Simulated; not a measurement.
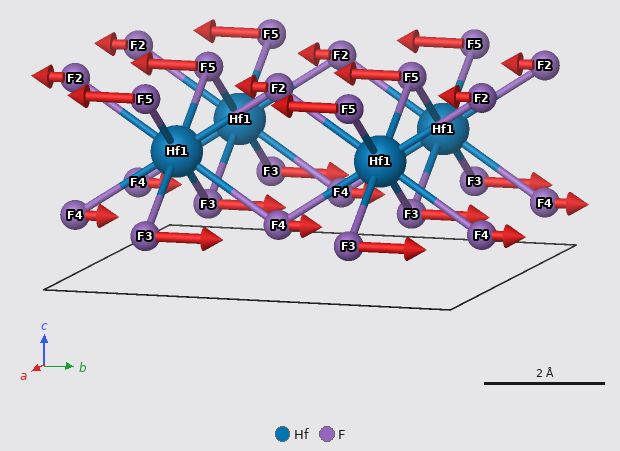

The lowest optical mode of a free-standing layer of HfF$_{4}$ (a generated structure), space group P4/mmm (No. 123), at the zone centre. The red arrows are the displacements of the atoms (eigenvector over the root of the mass), of arbitrary overall length and sign. Style: ball-and-stick. Shown: the 2 × 2 repeat of the cell, outlined in the plane, without the vacuum, slightly off an axis.

Computed with DFT PBE, scalar-relativistic, plane waves, PAW. (plane-wave cutoff 420 eV; k-point mesh 6 × 6 × 1; occupations fixed; no spin polarisation)

Frequencies are those without the non-analytic (LO–TO) term.

### Is this crystal at a minimum with respect to the drawn distortion?

Yes: this softest mode has a real frequency, and so have all others here. That speaks for this wave vector alone: the rest of the zone isn't judged here. This is the E_g mode (doubly degenerate; one member of the set is drawn) at 123 cm⁻¹, the lowest optical level, Raman-active by symmetry. The Hf atoms stay at rest; all motion is along b of the drawn cell; atoms of one kind move against one another, with no net shift of their sublattice.

Cost: the PBE phonon run behind this took 3.8 min of wall time on one thread of Intel Xeon Platinum 8259CL (Skylake/Cascade Lake), with a peak memory of 1.1 GiB. Command: `dft run input.yaml --threads 1 --pin off --max-ram 2048MiB --backend cpu --events-out ev --progress --plain --runs-dir out`. The host was shared, and the program was a development build.
